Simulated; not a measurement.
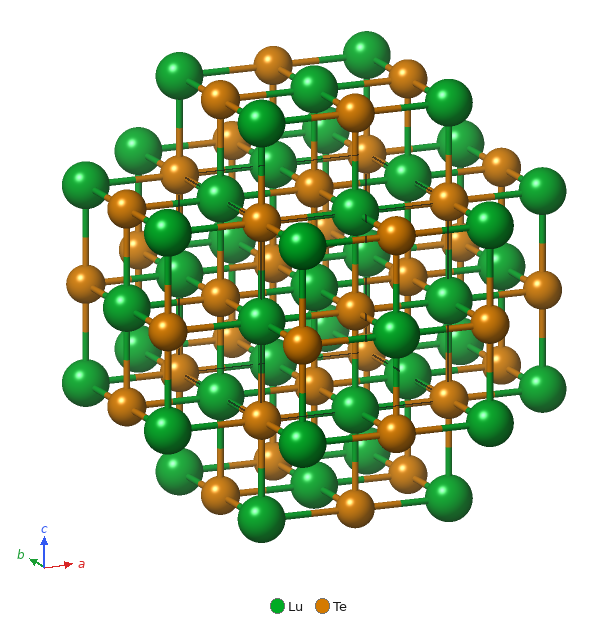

This ball-and-stick model is shown slightly off an axis. The parallelepiped is the conventional unit cell. Bonds that leave the box are completed with the atoms at their other ends.

LuTe, rock salt (NaCl type), space group Fm-3m (No. 225), a = 6.046 Å, b = 6.046 Å, c = 6.046 Å, α = 90.00°, β = 90.00°, γ = 90.00°. The initial geometry was a structure type known for this compound. Earlier steps of the study may have refined or changed the cell and positions. It went into a calculation with the program.

This one geometry was computed with an electronic-structure code (DFT, plane waves, PAW) at five levels of theory: PBE with spin-orbit coupling, PBEsol, PBE, LDA and r2SCAN.

Which level gives the highest pressure at this volume, and what does that say about its equilibrium volume?

Answer. Highest: PBE with spin-orbit coupling (-0.1 GPa) and PBE (0.0 GPa), which points to the largest equilibrium volume. Lowest, with the smallest volume: LDA (-5.2 GPa). Levels within 0.5 GPa of each other can't be told apart.

How does the band gap change with the level of theory?

Answer. All levels give a metal.

Collect the results in a table.

Answer.
| level | cutoff (eV) | k-mesh of the run's cell | gap (eV) | pressure (GPa) |
| --- | --- | --- | --- | --- |
| PBE with spin-orbit coupling | 420 | 10×10×10 | metal | -0.1 |
| PBEsol | 420 | 10×10×10 | metal | -3.1 |
| PBE | 420 | 10×10×10 | metal | 0.0 |
| LDA | 420 | 10×10×10 | metal | -5.2 |
| r2SCAN | 500 | 10×10×10 | metal | -1.0 |

Gaps are taken on the k-mesh, the band path or extra points of each run.

Wall times with 2 atoms in the input: PBE single point, 1.1 s; PBEsol single point, 1.5 s; LDA single point, 1.6 s; r2SCAN single point, 3.2 s; PBE single point with spin-orbit coupling, 9.4 s. They ran on 2 threads of Intel Xeon 6975P-C (Granite Rapids). Launch command: `dft run input.yaml --threads 2 --pin off --max-ram 3072MiB --backend cpu --events-out ev --progress --plain --runs-dir out`. Each time covers all that its run computed. The hosts were shared with other jobs. The program was a development build.
